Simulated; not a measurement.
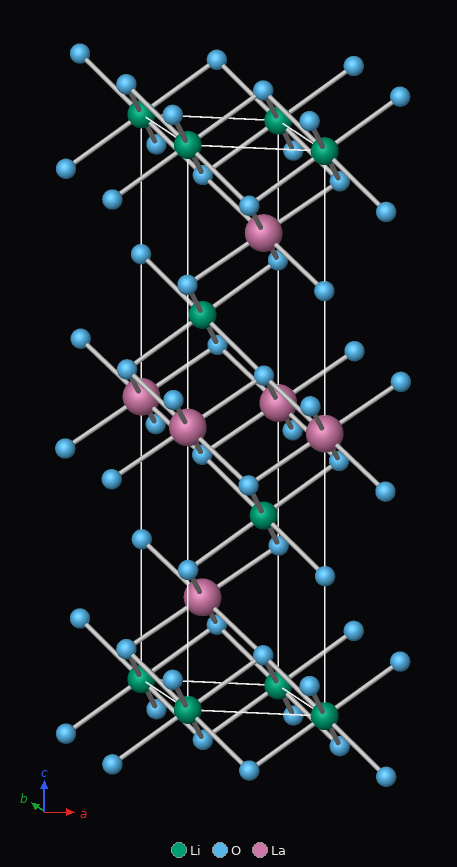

Drawn in the ball-and-stick manner and seen slightly off an axis. The lines enclose the drawn cell (a repeat of the simulation cell); boundary atoms appear with their images. Some atoms of the next cells are drawn as well.

LiLaO2, a = 3.631 Å, b = 3.647 Å, c = 15.116 Å, α = 90.00°, β = 90.00°, γ = 120.43°. Strictly the space group is P-1 (No. 2, within 0.01 Å). It is a distorted form of a rhombohedral (trigonal R) structure, space group R-3m (No. 166) within 0.25 Å: α-NaFeO₂ type. The initial geometry was a structure type filled with these elements by a generator (whether the compound takes this form wasn't checked). The cell was then strained or its atoms displaced on purpose. It went into a calculation with the program.

This one geometry was computed with an electronic-structure code (DFT, plane waves, PAW) at three levels of theory: PBE, HSE06 and r2SCAN. It was relaxed with r2SCAN and then strained.

Which level gives the highest pressure at this volume, and what does that say about its equilibrium volume?

Highest: PBE (1.1 GPa), which points to the largest equilibrium volume. Lowest, with the smallest volume: HSE06 (-1.1 GPa). Levels within 0.5 GPa of each other can't be told apart.

How does the band gap change with the level of theory?

PBE: a gap of 4.02 eV, indirect; r2SCAN: a gap of 4.46 eV, indirect; HSE06: a gap of 5.36 eV, indirect.

Collect the results in a table.

| level | cutoff (eV) | k-mesh of the run's cell | gap (eV) | pressure (GPa) |
| --- | --- | --- | --- | --- |
| PBE | 420 | 8×8×8 | 4.02 | 1.1 |
| HSE06 | 420 | 6×6×6 | 5.36 | -1.1 |
| r2SCAN | 500 | 8×8×8 | 4.46 | 0.0 |

Gaps are taken on the k-mesh, the band path or extra points of each run.

Wall times with 4 atoms in the input: PBE single point, 4.2 s; r2SCAN single point, 11 s; HSE06 single point, 2.6 min. They ran on 4 threads of Arm Neoverse V1. Launch command: `dft run input.yaml --threads 4 --pin off --max-ram 4608MiB --backend cpu --events-out ev --progress --plain --runs-dir out`. This isn't a like-for-like benchmark. The hosts were shared, so the times are rough. The program was a development build.
